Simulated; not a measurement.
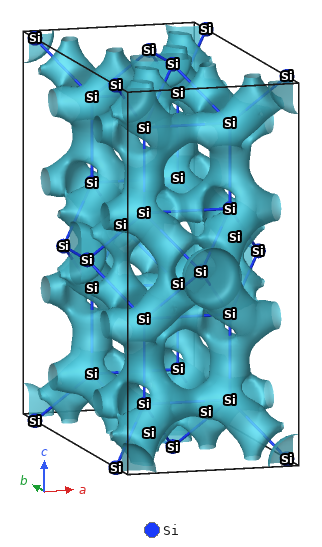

Si. Isosurface of the electron localisation function at 0.7 (cyan), seen at an oblique angle. Only the valence region is drawn (cores and ρ < 0.01 e/Å³ removed). Sticks mark near contacts.

Space group Fmmm; a structure generated by program, which may or may not match a known phase.

All numbers below come from an electronic-structure code, DFT PBE, scalar-relativistic, plane waves, PAW.

```cif
data_structure
_symmetry_space_group_name_H-M 'P 1'
_symmetry_Int_Tables_number 1
_cell_length_a 5.0638
_cell_length_b 10.2817
_cell_length_c 11.0012
_cell_angle_alpha 90.000
_cell_angle_beta 90.000
_cell_angle_gamma 90.000
_cell_volume 572.77
loop_
_atom_site_label
_atom_site_type_symbol
_atom_site_fract_x
_atom_site_fract_y
_atom_site_fract_z
_atom_site_occupancy
Si1 Si 0.50000 0.38679 0.00000 1
Si2 Si 0.00000 0.88679 0.00000 1
Si3 Si 0.00000 0.38679 0.50000 1
Si4 Si 0.50000 0.88679 0.50000 1
Si5 Si 0.00000 0.11321 0.00000 1
Si6 Si 0.50000 0.61321 0.00000 1
Si7 Si 0.50000 0.11321 0.50000 1
Si8 Si 0.00000 0.61321 0.50000 1
Si9 Si 0.75000 0.25000 0.36179 1
Si10 Si 0.25000 0.75000 0.36179 1
Si11 Si 0.25000 0.25000 0.86179 1
Si12 Si 0.75000 0.75000 0.86179 1
Si13 Si 0.75000 0.25000 0.13821 1
Si14 Si 0.25000 0.75000 0.13821 1
Si15 Si 0.25000 0.25000 0.63821 1
Si16 Si 0.75000 0.75000 0.63821 1
Si17 Si 0.25000 0.25000 0.13821 1
Si18 Si 0.75000 0.75000 0.13821 1
Si19 Si 0.75000 0.25000 0.63821 1
Si20 Si 0.25000 0.75000 0.63821 1
Si21 Si 0.25000 0.25000 0.36179 1
Si22 Si 0.75000 0.75000 0.36179 1
Si23 Si 0.75000 0.25000 0.86179 1
Si24 Si 0.25000 0.75000 0.86179 1
```

> Identify the bonds, lone pairs and shells in this picture.

The ELF exceeds this value in four regions between bonded Si–Si atoms and sheets that run through the cell in two directions, counted in one cell of 24 atoms. Regions shared between cells count once.

Values along some short contacts:
Si–Si (2.33 Å): the ELF peaks at about 0.95 between the atoms. Si–Si (2.43 Å): the ELF peaks at about 0.85 between the atoms.

> Does the calculation give a band gap?

It is gapless in this calculation (a metal or semimetal).

The PBE cell relaxation behind this (6 atoms in its input) took 3.6 min (wall time) on one thread of Arm Neoverse V1, with a peak memory of 0.68 GiB. Launch command: `dft run input.yaml --threads 1 --pin off --max-ram 2560MiB --backend cpu --events-out ev --progress --plain --runs-dir out`. The host was shared with other jobs. The program was a development build.
